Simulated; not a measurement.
The calculation's input:

```
crystal:
  lattice:
    - [6.365, -2.44, 0.0]
    - [6.365, 2.44, 0.0]
    - [-1.44372, 0.0, 5.2082113]
  atoms:
    - { symbol: Nb, position: [0.3809945701, 0.8982385097, 0.7479010794] }
    - { symbol: Nb, position: [0.1017614903, 0.6190054299, 0.7520989206] }
    - { symbol: Nb, position: [0.6190054299, 0.1017614903, 0.2520989206] }
    - { symbol: Nb, position: [0.8982385097, 0.3809945701, 0.2479010794] }
    - { symbol: O, position: [0.4484689741, 0.3359148823, 0.5333598552] }
    - { symbol: O, position: [0.6640851177, 0.5515310259, 0.9666401448] }
    - { symbol: O, position: [0.5515310259, 0.6640851177, 0.4666401448] }
    - { symbol: O, position: [0.3359148823, 0.4484689741, 0.0333598552] }
    - { symbol: O, position: [0.7219988968, 0.8665040129, 0.8718171235] }
    - { symbol: O, position: [0.1334959871, 0.2780011032, 0.6281828765] }
    - { symbol: O, position: [0.2780011032, 0.1334959871, 0.1281828765] }
    - { symbol: O, position: [0.8665040129, 0.7219988968, 0.3718171235] }
    - { symbol: O, position: [0.0971176694, 0.9028823306, 0.75] }
    - { symbol: O, position: [0.9028823306, 0.0971176694, 0.25] }
kpoints:
  mp_grid: { grid: [5, 5, 5] }
scf:
  occupations: { method: fermi_dirac, width: 0.02 }
hamiltonian:
  xc: pbe
  pseudopotentials: { kind: paw }
output:
  forces: true
  stress: true
  populations: true
  efg:
    quadrupole_moments_barn: { Nb: -0.32, O: -0.02558 }
    contact_densities: true
  write_density: true
  write_potential: true
  elf: true
  volumetric_format: npy
relax:
  f_tol: 0.02
  max_steps: 60
```

Run with:

```sh
dft run input.yaml --threads 4 --pin off --max-ram 8192MiB --backend cpu --events-out ev --progress --plain --runs-dir out
```

Below, planes, directions and counts refer to the conventional cell (a = 12.73 Å, b = 4.88 Å, c = 5.40 Å, α = 90.00°, β = 105.49°, γ = 90.00°).

The fields are those of the relaxed geometry.

Space group C2/c; computed pressure about 9 GPa in this cell.

All numbers below come from DFT, PBE, plane-wave PAW, default files, scalar-relativistic.

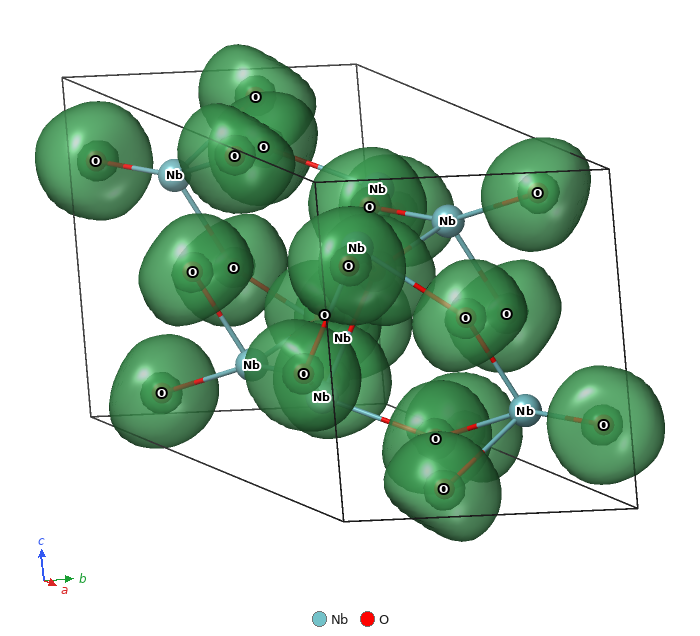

Nb2O5. Isosurface of the ELF at 0.65 (green), seen slightly off an axis. Core shells and regions of very low density are left out. Sticks mark near contacts.

In a PAW calculation such maps are meaningful between the atoms, not at the nuclei.

Q: Where are the electrons localised?

A: The ELF exceeds this value in 20 regions wrapped around O (the valence shell of each), counted in one cell of 28 atoms. Any copies at cell faces, edges or corners count once. Profiles from the grid: Nb–O (1.81 Å): the ELF peaks at about 0.80 in the valence shell of O, 0.5 Å from its nucleus, and drops to about 0.30 between the two atoms. Nb–O (1.91 Å): the ELF peaks at about 0.80 in the valence shell of O, 0.5 Å from its nucleus, and drops to about 0.25 between the two atoms; no localised pair shows between them.

Time and hardware: the run behind this (14 atoms in its input) took 23 s on 4 threads of Intel Xeon Platinum 8488C (Sapphire Rapids), with a peak memory of 0.89 GiB. The host was shared, so the time is rough. The program was a development build.
